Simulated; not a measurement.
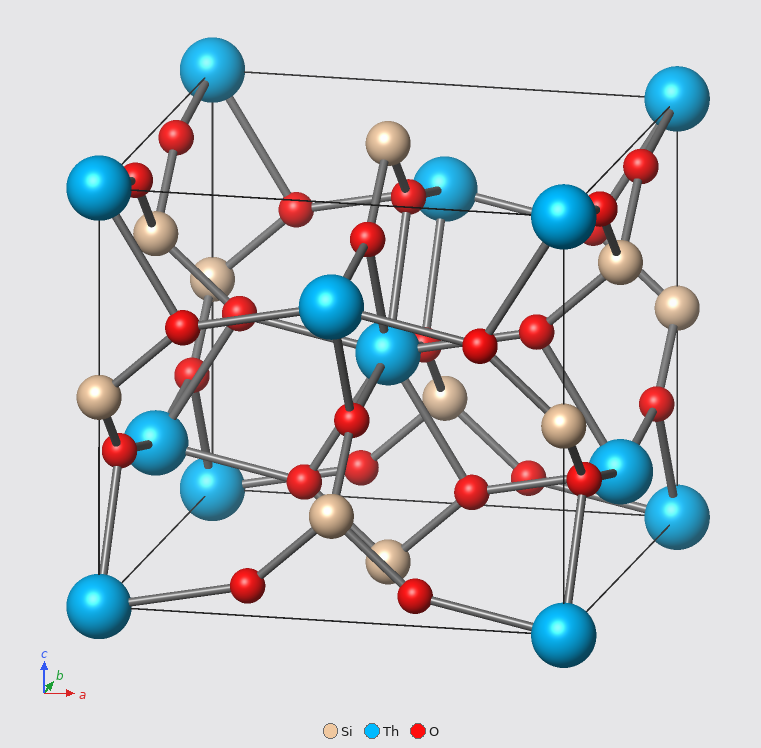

The figure gives a ball-and-stick picture of the atoms, viewed slightly off an axis. Atoms at the boundary of the conventional unit cell (the box) are drawn once for each face, edge or corner they touch. Cell: a = 7.17 Å, b = 7.17 Å, c = 6.48 Å, α = 90.00°, β = 90.00°, γ = 90.00°.

The geometry is that of a generated cell, made by putting these elements into a known structure type (the compound may or may not exist in this form), without relaxation. It was the input of a calculation with the program.

What can be read from this drawing?

The formula is ThSiO$_{4}$. Space group I4_1/amd (No. 141), lattice body-centred tetragonal. The cell comprises 4 formula units: 4 Th, 4 Si, 16 O. Si bonds to four O in a distorted tetrahedral arrangement at about 1.7 Å. Th bonds to eight O at about 2.3 to 2.5 Å. O bonds to two Th and one Si (about 2.3 to 2.5 Å to Th, 1.7 Å to Si). The bonds build a three-dimensional framework.

Theory: DFT, PAW plane waves, r2SCAN. Numerical settings: a basis cut at 500 eV, k-points about 0.26 Å⁻¹ apart, Methfessel-Paxton smearing of 0.11 eV, no spin polarisation.

Classify it as metallic or gapped, with the value.

An insulator at this level, with a gap of 5.16 eV on the k-mesh.

What net charge does each kind of atom have (Bader)?

Th +2.89 e; Si +3.21 e; O -1.53 e.

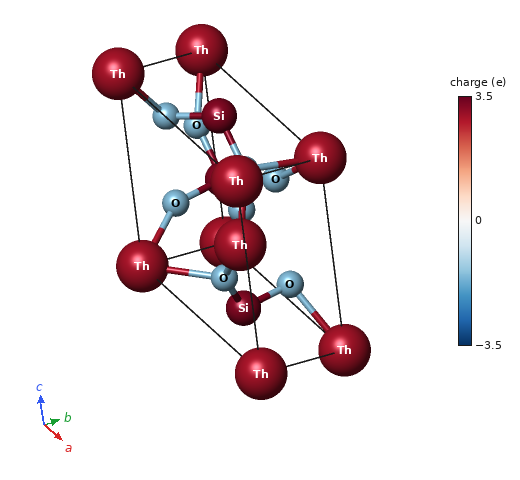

The atoms coloured by those charges. The run's cell of 12 atoms is drawn, so axes and origin can differ from the first picture.

Are forces and stress small enough to call this relaxed?

No. The largest force is 3.11 eV/Å, on O. The pressure is -8.1 GPa, so the cell would contract. The stress isn't hydrostatic: its largest component is 14.0 GPa in size.

Cost: the run behind this (12 atoms in its input) took 2.9 min of wall time on one thread (processor not recorded). The program was a development build.
